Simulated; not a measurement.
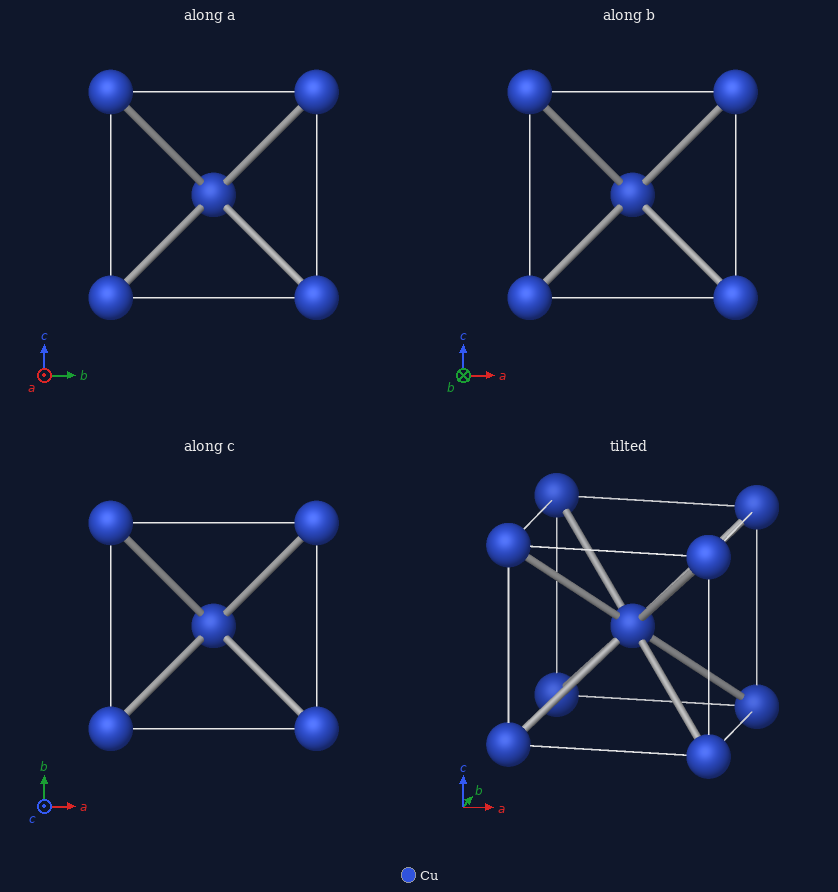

Structure drawing (ball-and-stick), viewed along the a axis, along the b axis, along the c axis and slightly off an axis. Lines trace the edges of the conventional unit cell.

Lattice parameters: a = 2.9101 Å, b = 2.9101 Å, c = 2.9101 Å, α = 90.000°, β = 90.000°, γ = 90.000°.

From the views, write a CIF in P1 with every atom of the cell.

Answer.
```cif
data_structure
_symmetry_space_group_name_H-M 'P 1'
_symmetry_Int_Tables_number 1
_cell_length_a 2.9101
_cell_length_b 2.9101
_cell_length_c 2.9101
_cell_angle_alpha 90.000
_cell_angle_beta 90.000
_cell_angle_gamma 90.000
_cell_volume 24.65
loop_
_atom_site_label
_atom_site_type_symbol
_atom_site_fract_x
_atom_site_fract_y
_atom_site_fract_z
_atom_site_occupancy
Cu1 Cu 0.0000 0.0000 0.0000 1
Cu2 Cu 0.5000 0.5000 0.5000 1
```

The cell started as a structure type filled with this element by a generator (whether the element takes this form wasn't checked). The geometry was optimised with DFT, revPBE, plane waves (420 eV) with PAW, scalar-relativistic.

Cost: the revPBE relaxation behind this needed 3.1 s (wall time) on 2 threads (processor not recorded). The program was a development build.
